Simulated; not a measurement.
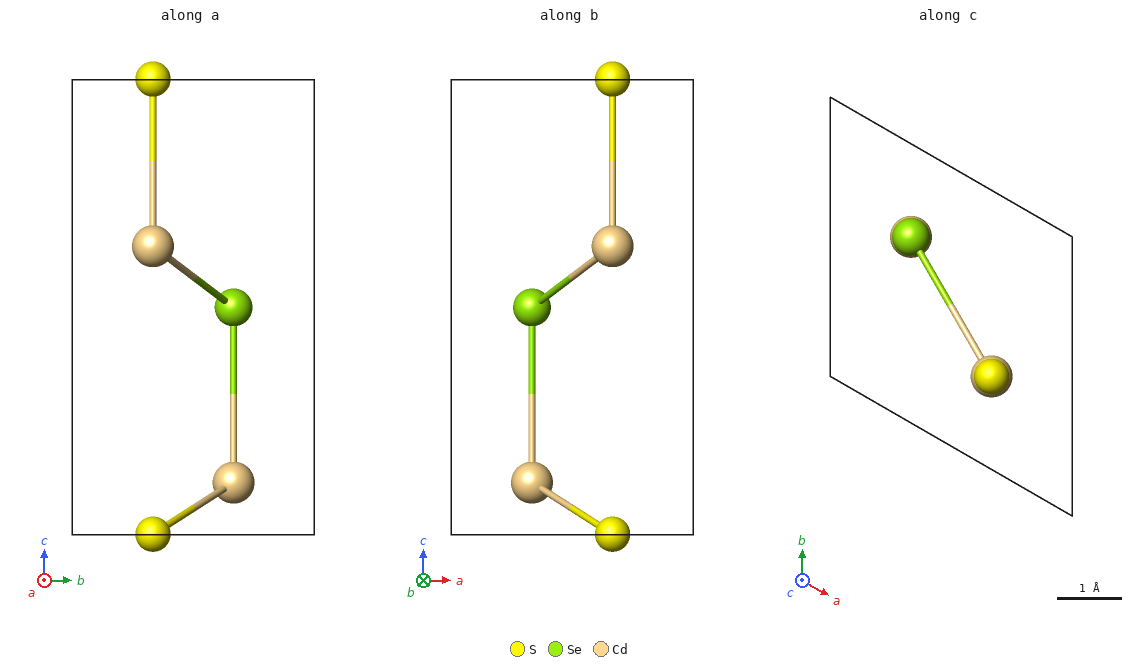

Figure: ball-and-stick view along the a axis, along the b axis and along the c axis. The parallelepiped is the conventional unit cell.

Lattice parameters: a = 4.416 Å, b = 4.416 Å, c = 7.199 Å, α = 90.00°, β = 90.00°, γ = 120.00°.

Question: From the views, write a table of Wyckoff sites, with free fractional coordinates to two decimals.

Answer: Space group P3m1 (No. 156).
```json
{"atom": "S", "site": "1c", "x": "0.6667", "y": "0.3333", "z": "0.00"}
{"atom": "Se", "site": "1b", "x": "0.3333", "y": "0.6667", "z": "0.50"}
{"atom": "Cd", "site": "1c", "x": "0.6667", "y": "0.3333", "z": "0.63"}
{"atom": "Cd", "site": "1b", "x": "0.3333", "y": "0.6667", "z": "0.11"}
```

Provenance: a structure type filled with these elements by a generator (whether the compound takes this form wasn't checked). The cell was then strained or its atoms displaced on purpose. It was run through an electronic-structure code as a DFT input.

Cost: the PBE single point behind this (4 atoms in its input) needed 9.5 s of wall time on 4 threads (processor not recorded). The program was a development build.
